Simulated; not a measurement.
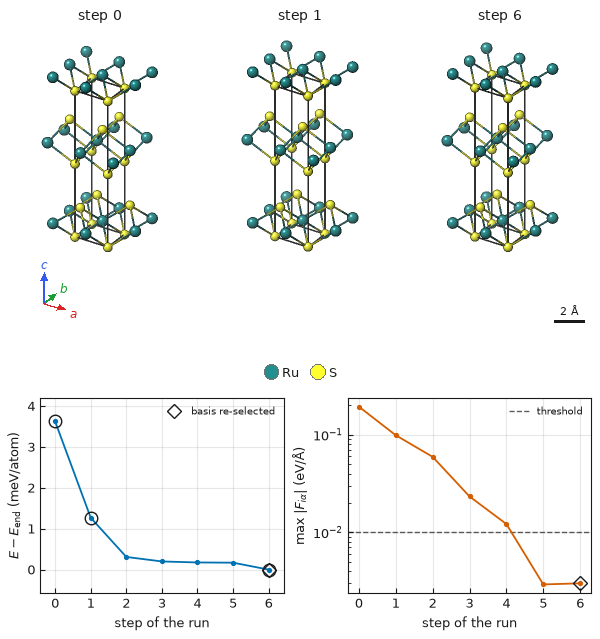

Frames of a relaxation of solid RuS₂ (built on the SnS2-186 type type), marked on the history of the run. Style: ball-and-stick. Shown: the cell of the calculation, slightly off an axis.

Computed with an electronic-structure code, DFT, r2SCAN+rVV10, plane waves, PAW. Settings: plane-wave cutoff 500 eV; k-point mesh 12 × 12 × 2; occupations fermi dirac; smearing width 0.03 eV; no spin polarisation; cell and atoms relaxed; force threshold 0.01 eV/Å; at most 120 steps.

What happens along the run?

Answer. The largest moves relative to the cell, 0.021 Å, are those of S atoms. Largest moves by element: S 0.021 Å, Ru 0.007 Å. The volume changes by +3.0 %, with a = b 3.396 → 3.413 Å (+0.5 %), c 10.205 → 10.409 Å (+2.0 %). Near-neighbour distances that change, for instance: Ru–S 2.356 → 2.375 Å, Ru–S 2.339 → 2.346 Å. The space group stays P6_3mc (No. 186). Over 5 accepted moves (6 points after the start) the energy falls by 3.6 meV per atom. Largest force component: 0.19 eV/Å at the start, 0.003 eV/Å at the end. The pressure goes from 2.79 to −0.01 GPa. The SCF was repeated once at an unchanged geometry on a basis and grid sized afresh for the cell, which shifted the energy by 0.2 meV per atom at most. Energy changes below include the shifts from bases selected anew. From step 0 to 1: S atoms move most (0.04 Å), volume +4.8 %, energy −2.4 meV per atom. From step 1 to 6: S atoms move most (0.03 Å), volume −1.6 %, energy −1.3 meV per atom.

Cost: the r2SCAN+rVV10 relaxation behind this (6 atoms in its input) took 89 s of wall time on 2 threads of Intel Xeon Platinum 8488C (Sapphire Rapids), with a peak memory of 0.81 GiB. Launch command: `dft run input.yaml --threads 2 --pin off --max-ram 2211MiB --backend cpu --events-out ev --progress --plain --runs-dir out`. The host was shared, so the time is rough. The program was a development build.
